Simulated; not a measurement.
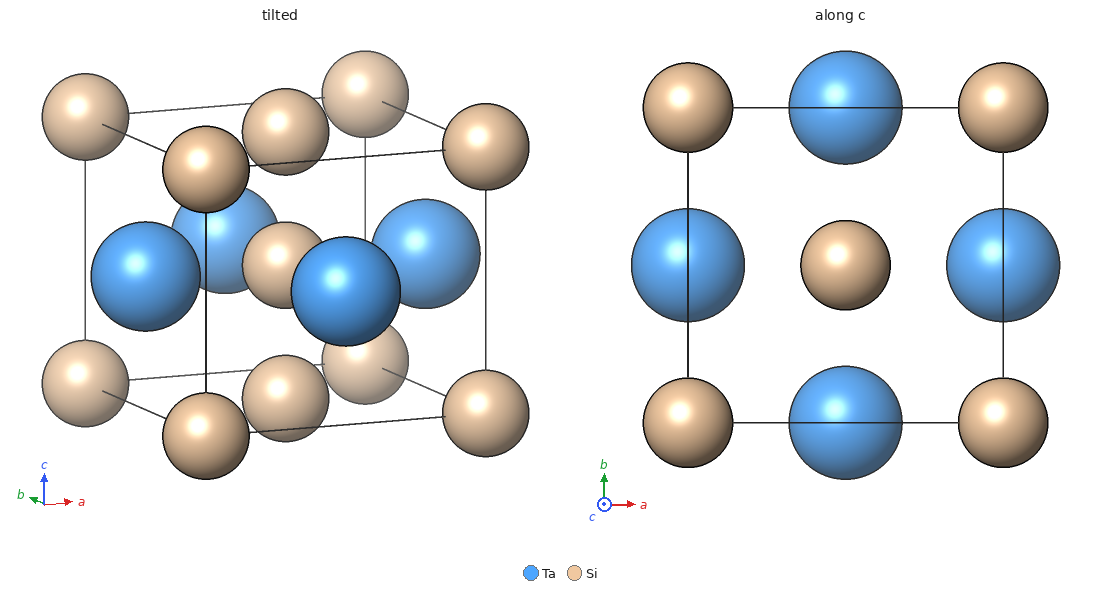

Spheres-only drawing of the structure, looking slightly off an axis and along the c axis. Thin lines show the conventional unit cell, with boundary atoms drawn in all their periodic places. Cell: a = 4.74 Å, b = 4.74 Å, c = 4.22 Å, α = 90.00°, β = 90.00°, γ = 90.00°.

The initial geometry was a random cell made by a generator, so it need not be a real form of the compound. Earlier steps of the study may have refined or changed the cell and positions. An electronic-structure calculation with the program was run on it.

> What can be read from this drawing?

The material is Ta$_{2}$Si$_{3}$. It belongs to space group P4/mmm (No. 123) and has a primitive tetragonal lattice. In the cell are 2 Ta, 3 Si, which makes 1 formula unit. Around each Ta lie ten Si at about 2.4 to 3.2 Å. Si takes three kinds of site: 1c with eight Ta and two Si (about 3.2 Å to Ta, 2.1 Å to Si); 1d with four Ta and two Si in a distorted octahedral arrangement (about 2.4 Å to Ta, 2.1 Å to Si); 1a with eight Ta in a distorted cubic arrangement at about 3.2 Å. Some metal-metal contacts may not be counted.

Results below were computed with an electronic-structure code, DFT PBE, scalar-relativistic, plane waves, PAW; the settings were plane-wave cutoff 420 eV, an 8×8×10 grid in reciprocal space, Gaussian smearing of 0.1 eV, no spin polarisation.

> Metal or not?

No gap: in this calculation bands cross the Fermi level.

> Predict the Bader charges.

Ta +0.79 e; Si -0.63 to -0.39 e.

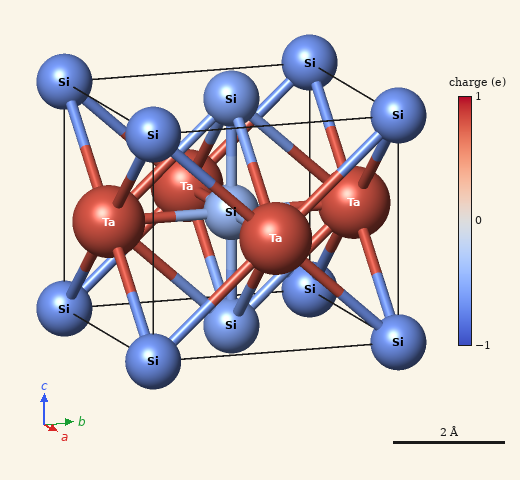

The atoms coloured by those charges. The run's cell of 5 atoms is drawn.

> Can this geometry be taken as optimised?

Yes. All forces vanish to within 0.01 eV/Å. The pressure is 0.0 GPa, close to zero.

The PBE single point behind this (5 atoms in its input) took 88 s (wall time) on one thread of Arm Neoverse V2, with a peak memory of 0.52 GiB. The command was `dft run input.yaml --threads 1 --pin off --max-ram 2560MiB --backend cpu --events-out ev --progress --plain --runs-dir out`. The host was shared, and the program was a development build.
